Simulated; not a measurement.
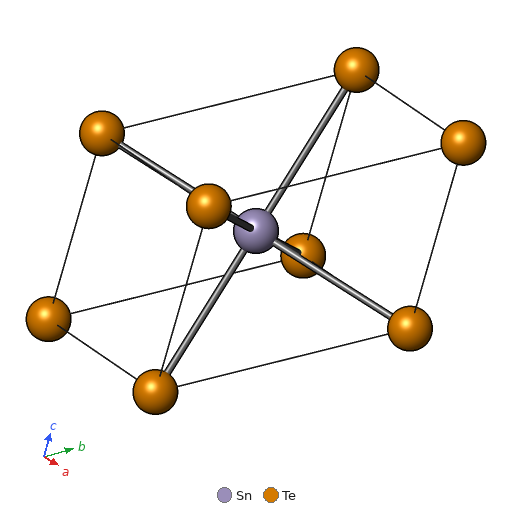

System: SnTe, space group Fm-3m (No. 225) (cell built by us, not taken from a database). The picture shows the cell.

Starting cell:
```xyz
2
Lattice="0.0000 3.1441 3.1441 3.1441 0.0000 3.1441 3.1441 3.1441 0.0000" Properties=species:S:1:pos:R:3 pbc="T T T"
Sn    3.1441    3.1441    3.1441
Te    0.0000    0.0000    0.0000
```

Method: plane-wave density functional theory, PAW datasets, Gaussian smearing 0.05 eV: elastic constants from the stress of strained cells with relaxed atoms, Voigt order in the Cartesian frame of the cell vectors, engineering shear strains. Level: PBEsol, no spin polarisation.

- PAW set: soft_2
- wave cutoff: 420 eV
- k mesh: 8×8×8

What does the calculation give for the Young's modulus as a surface whose radius and colour give its value in each direction?

Over all directions E runs from 41 to 133 GPa, a ratio of 3.2, a strong anisotropy. E is 133 GPa along x, y and z alike, and 41 GPa along the body diagonal x + y + z. The Hill averages are K = 48 GPa and G = 28 GPa, Poisson's ratio 0.25; K/G = 1.69.

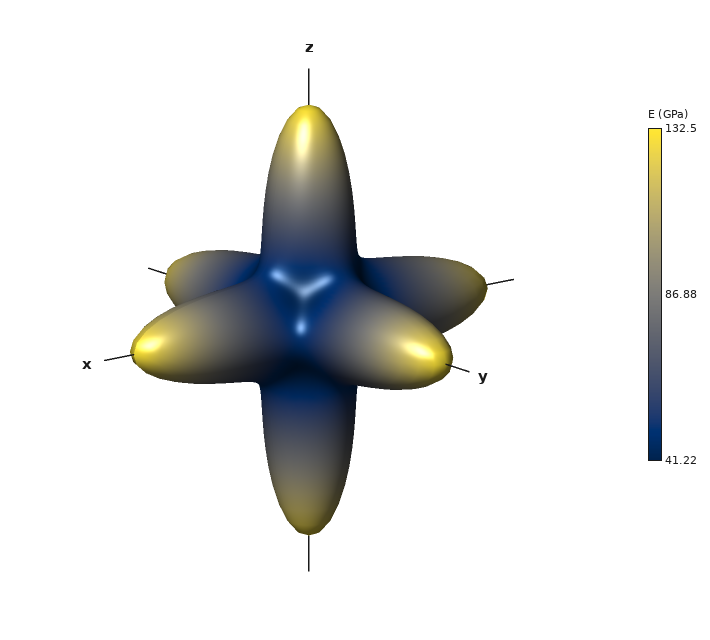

Timing: the PBEsol elastic-constant run behind this (2 atoms in its input) took 11 s (wall time) on 4 threads (processor not recorded). The program was a development build.
